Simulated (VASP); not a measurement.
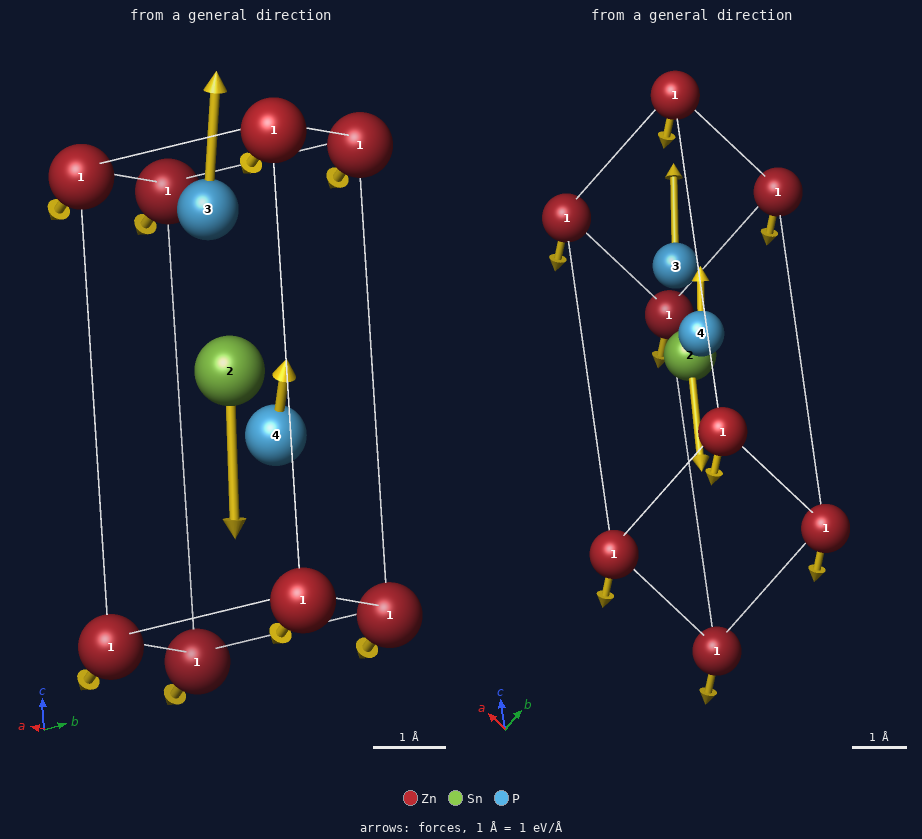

Spheres-only representation of a periodic structure, projected from two general directions. The outline marks the cell (the run's own, in a reduced setting). The arrows are the computed forces on the atoms.

System: ZnSnP$_{2}$. All computed values are from VASP 6.6.1, DFT, PBE, plane waves, PAW. Settings: a basis cut at 520 eV, k-points about 0.32 Å⁻¹ apart, Fermi-Dirac smearing of 0.02 eV.

**Is this an equilibrium geometry?**

No. The atoms still feel forces of up to about 1.9 eV/Å, far above a usual threshold of 0.01 to 0.03 eV/Å.

**Where does the largest force act?**

Sn2, about 1.9 eV/Å.

**Mean force by element?**

Mean magnitudes: about Zn 0.72 eV/Å, Sn 1.9 eV/Å, P 1.2 eV/Å.

The initial geometry was a structure type filled with these elements by a generator (whether the compound takes this form wasn't checked). Earlier steps of the study may have refined or changed the cell and positions. VASP was used for an electronic-structure calculation on it.

Timing: the PBE single point behind this (4 atoms in its input) took 12 min of wall time on one MPI rank of Intel Xeon Platinum 8488C. Launch command: `mpirun -np 1 vasp_std`. The host was shared with other jobs, which can slow a run.
